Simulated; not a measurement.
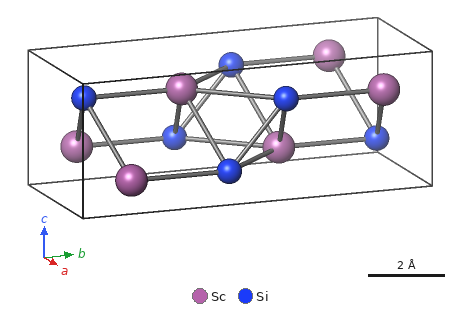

This is a crystal of ScSi (built on the CrB type). The picture is a ball-and-stick view of the conventional cell (2 times the calculation's cell), seen slightly off an axis. Lengths and directions refer to the drawn axes.

The calculation used DFT PBE, scalar-relativistic, plane waves, PAW. Set-up: plane-wave cutoff 420 eV; k-point mesh 10 × 10 × 10; occupations gaussian; smearing width 0.05 eV; no spin polarisation.

The variant: The cell is strained by +0.4 % along [2 0 1], −0.1 % roughly along [1 0 −3], −2.3 % along [1 −3 −2] (volume −2.0 %) and atoms are displaced by up to 0.19 Å (root mean square over those that move 0.13 Å) relative to the cell. No relaxation follows.

> What is the effect?

Energy change: +131 meV per atom. Pressure: 0.0 GPa before, 5.2 GPa after. The principal stresses (compression positive) are 8.9 GPa along [0 2 3], 6.1 GPa roughly along [3 0 2], 0.5 GPa roughly along [3 1 −3]. The largest force is 3.2 eV/Å, on a Si atom. The forces mostly point back along the displacements (cosine −0.96). Both are metals. Near-neighbour distances before and after: Sc–Si 2.771 → 2.468 to 3.091 Å, Si–Si 2.440 → 2.258 to 2.594 Å, Sc–Si 2.960 → 2.829 to 3.047 Å. The space group (tolerance 0.01 Å) goes from Cmcm (No. 63) to P1 (No. 1).

The changed structure in the same view:

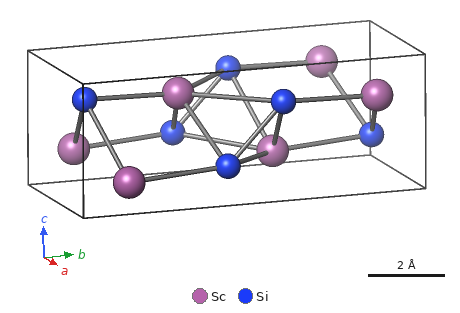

Wall time of the runs with 4 atoms in the input: PBE single point, 27 s; PBE cell relaxation, 55 s. They ran on 2 threads of Arm Neoverse V2. Launch command: `dft run input.yaml --threads 2 --pin off --max-ram 2662MiB --backend cpu --events-out ev --progress --plain --runs-dir out`. Each time covers all that its run computed. The hosts were shared with other jobs. The program was a development build.
